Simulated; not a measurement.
## A series of single points on Co

System: Co (Pm-3m, 1 atom in the cell).
Method: DFT, PBEsol, plane waves (420 eV) with PAW, scalar-relativistic, no spin polarisation.

The 6 runs differ only in the geometry, by an even scaling of the cell at fixed fractional positions.

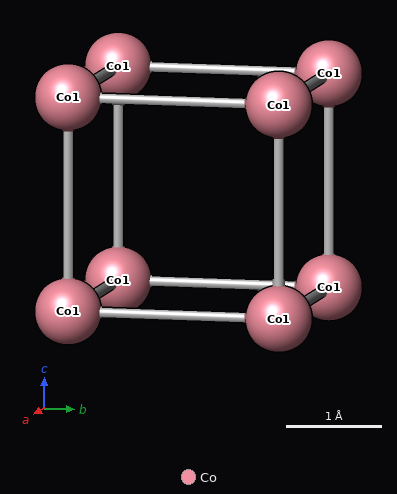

Figure 1. The structure of run 4 (ball-and-stick view of the cell of the calculation, seen slightly off an axis; atoms are numbered from 1 in the order of the input).

## Input of run 4
```yaml
crystal:
  lattice:
    - [2.2794507408, 0.0, 0.0]
    - [0.0, 2.2794507408, 0.0]
    - [0.0, 0.0, 2.2794507408]
  atoms:
    - { symbol: Co, position: [0.0, 0.0, 0.0] }
hamiltonian:
  xc: pbesol
  pseudopotentials:
    kind: paw
    paw:
      Co: "pseudopotentials/Co.paw"
basis:
  ecutwfc: 420
  fft_grid_basis: typed
kpoints:
  mp_grid: { grid: [16, 16, 16], shift: [0, 0, 0] }
magnetization:
  spin_polarized: false
scf:
  occupations: { method: fermi_dirac, width: 0.1 }
  lower_state_search: "off"
output:
  stress: true
```

Run 3 differs from it as follows:
```diff
-    - [2.2794507408, 0.0, 0.0]
-    - [0.0, 2.2794507408, 0.0]
-    - [0.0, 0.0, 2.2794507408]
+    - [2.2498441333, 0.0, 0.0]
+    - [0.0, 2.2498441333, 0.0]
+    - [0.0, 0.0, 2.2498441333]
```

## Results, with one run withheld

```tsv
run	volume per atom (Å³)	free energy per atom, from the lowest run given (meV)	pressure (GPa)
1	10.477	45.21	21.18
2	10.933	2.31	9.45
3	11.388	?	?
4	11.844	0.00	−7.36
5	12.299	29.71	−13.30
6	12.755	74.47	−18.01
```

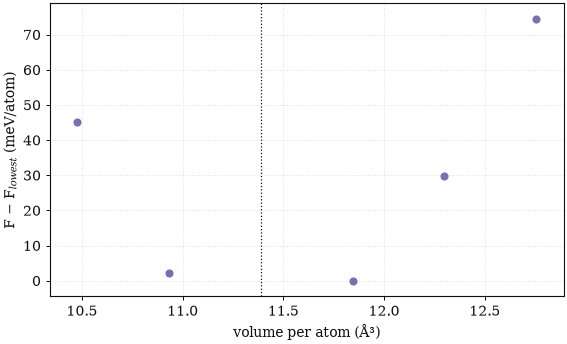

Figure 2. Free energy per atom of the runs given; the dotted line marks run 3.

What should run 3 give?

A cubic polynomial in V^(−2/3) (the Birch–Murnaghan form), fitted to the 5 runs given, misses them by at most 0.04 meV per atom. With x = V^(−2/3) − 0.19504 Å⁻², it reads F = −8.142 − 2084.6 x + 4.204e+05 x² + 7.337e+05 x³ (meV per atom). At run 3 it gives −10.71 meV per atom, and the run itself gives −10.74. The slope of the fit gives a pressure −dF/dV of 0.09 GPa there, and the run prints 0.09 GPa. The fit has its minimum at 11.393 Å³ per atom, where V d²F/dV² gives 208 GPa: the bulk modulus at this level, since symmetry fixes the shape and the positions.

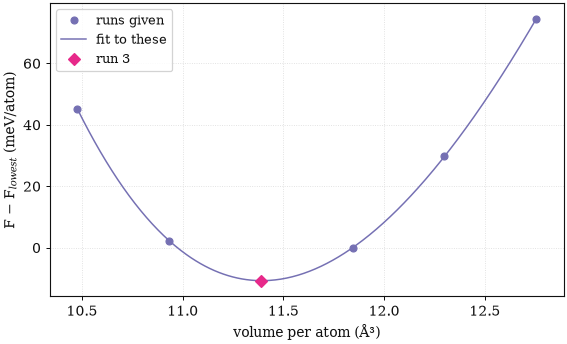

Figure 3. The fit and the withheld run.

## Output, shortened to warnings, some set-up lines, iterations and results (run 3)
```
Warning: [file] the record states the generating functional pbe (its physics header spells it `PBE`), which answers neither for hamiltonian.xc's functional nor for the pbesol family's — results may be inconsistent (PPs are generated against a specific XC)
Basis set: ecut = 420 eV, 251 PW (Γ)
Symmetry: 48 space group operations
k-points: 165 of 4096
Initial density: superposition of atomic densities (neutral atoms: chi_scale 0, normalization atom), corrected by the library's trained network
[...]
SCF iter   1: F=—  HF=-5091.972598 eV  |F-HF|=—  |Δ(HF+E_count)|=         —  Δρ=3.04e-2  dr2=5.77e-2  ethr=1.77e-3  ⟨swp⟩=4.9  Hψ=10780  notcnv=0
SCF iter   2: F=—  HF=-5091.962854 eV  |F-HF|=—  |Δ(HF+E_count)|=   9.74e-3  Δρ=1.30e-2  dr2=1.20e-2  ethr=3.40e-4  ⟨swp⟩=2.0  Hψ=3966  notcnv=0
SCF iter   3: F=—  HF=-5091.960578 eV  |F-HF|=—  |Δ(HF+E_count)|=   2.28e-3  Δρ=1.13e-3  dr2=1.11e-4  ethr=7.04e-5  ⟨swp⟩=1.6  Hψ=2441  notcnv=0
SCF iter   4: F=—  HF=-5091.960554 eV  |F-HF|=—  |Δ(HF+E_count)|=   2.41e-5  Δρ=1.60e-4  dr2=4.55e-7  ethr=6.50e-7  ⟨swp⟩=2.4  Hψ=3370  notcnv=0
SCF iter   5: F=—  HF=-5091.960560 eV  |F-HF|=—  |Δ(HF+E_count)|=   6.31e-6  Δρ=2.04e-5  dr2=1.11e-8  ethr=2.68e-9  ⟨swp⟩=2.0  Hψ=2543  notcnv=0
SCF iter   6: F=-5091.960560 eV  HF=-5091.960560 eV  |F-HF|=2.46e-11  |Δ(HF+E_count)|=   2.82e-9  Δρ=1.75e-6  dr2=1.00e-10  ethr=6.50e-11  ⟨swp⟩=1.7  Hψ=6682  notcnv=0
SCF 1 converged in 6 iterations: F = -5091.960560 eV  dr2 = 1.00e-10
SCF converged after 6 iterations
Free energy (F): -5091.960560 eV
Harris-Foulkes:  -5091.960560 eV  (|F-HF|=2.46e-11)
Internal energy: -5091.871556 eV  (E = F + TS)
E sigma→0 (E₀):  -5091.916058 eV
Entropy (-TS):   -0.089004 eV (-89.004 meV/atom)
Fermi energy:    17.423448 eV
--- Per-component energies (eV) ---
  E_band       = -261.794997
  E_kinetic    = 456.868894
  E_local      = -3001.188026  (includes V_loc(G=0)·N_el)
  E_nonlocal   = 459.043396
  E_hartree    = 1260.331740
  E_xc         = -157.554433
  E_vxc        = -204.272114  (∫ρ·V_xc dr)
  E_paw        = -1485.511717  (= ΣΔE_a)
  E_vpaw       = -492.910209  (= ΣTr[D̂ρ^β])
  E_aug_tail   = 0.000058  (compensation charges beyond the density's cutoff)
  E_ewald      = -2624.049888
  E_core_change = 0.188419  (= ΣΔE_core)
  E_smearing   = -0.089004  (= −TS)
  E_closure    = 0.000000  (closes the sum)
  Σ components = -5091.960560   (vs F -5091.960560, Δ=0.00e0)
--- Stress (GPa, compression-positive) ---
        0.093892       0.000000       0.000000
        0.000000       0.093892       0.000000
        0.000000       0.000000       0.093892
  P = ⅓ Tr σ = 0.0939 GPa (0.939 kbar)
```

Warnings of the run: the PAW datasets were made with another functional. The run has no spin polarisation, so a magnetic state may lie lower.

Timing: 6 timed runs behind this (PBEsol equation of state) took 0.76 to 0.82 s of wall time each (median 0.79 s), on 2 threads (processor not recorded). The program was a development build.
